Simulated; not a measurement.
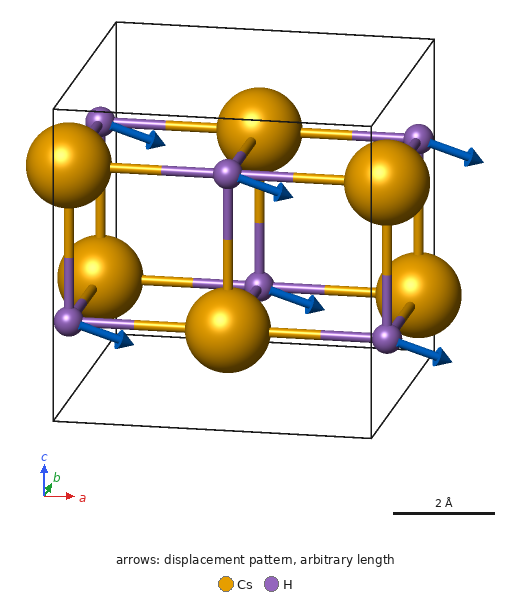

One vibrational mode of crystalline CsH (a generated structure) at the zone centre. The blue arrows are the displacements of the atoms (eigenvector over the root of the mass), of arbitrary overall length and sign. Style: ball-and-stick. Shown: the conventional cell (4 times the calculation's cell), slightly off an axis. Lengths and directions refer to the drawn axes.

Theory: DFT PBE, scalar-relativistic, plane waves, PAW.

Input
```yaml
crystal:
  lattice:
    - [3.9399690696, -2.2753373846, -0.0634401948]
    - [3.9399690696, 2.2753373846, -0.0634401948]
    - [-2.5674378509, 0.0, 3.7570667446]
  atoms:
    - { symbol: Cs, position: [0.0, 0.0, 0.5] }
    - { symbol: H, position: [0.5, 0.5, 0.0] }
basis:
  ecutwfc: 420
kpoints:
  mp_grid: { grid: [8, 8, 8] }
hamiltonian:
  xc: pbe
scf:
  occupations: { method: fixed }
output:
  eigenvalues: true
phonons:
  method: dfpt
  dielectric: true
  rigid_motions: translations
  eigenvectors: true
  qmesh: [4, 4, 4]
  temperatures: { t_max: 1000, t_step: 100 }
  qpath:
    path:
      - [[0.0, 0.0, 0.0], [-1.8e-07, 0.50000799, -0.49999183], [0.24999982, 0.75000799, -0.49999183], [0.50000391, 0.50000391, -0.49999183], [0.0, 0.0, 0.0], [0.5, 0.5, 0.0], [0.62495661, 0.62495661, -0.24990524]]
      - [[0.3750512, 0.3750512, -0.75007842], [0.0, 0.0, 0.0]]
      - [[-1.8e-07, 0.50000799, -0.49999183], [0.25009449, 0.5000079, -0.75007842]]
      - [[0.49999991, 0.74991332, -0.24990524], [0.5, 0.5, 0.0]]
    npoints: 8
```

Launched with:
```bash
dft run input.yaml --threads 1 --pin off --max-ram 3072MiB --backend cpu --events-out ev --progress --plain --runs-dir out
```

Frequencies are those without the non-analytic (LO–TO) term.

What mode is this, and where does it lie in the spectrum?

Answer. This is the T₁u mode (triply degenerate; one member of the set is drawn) at 351 cm⁻¹, the only optical level, infrared-active by symmetry. The Cs atoms hardly move; the H sublattice moves as a whole against them, along [2 1 −1]; it stretches short Cs–H bonds (3.22 Å); the kinetic energy is shared as H 99 %, Cs 1 %.

Cost: the PBE phonon run behind this took 38 min of wall time on one thread of Arm Neoverse V1, with a peak memory of 1.1 GiB. The host was shared with other jobs. The program was a development build.
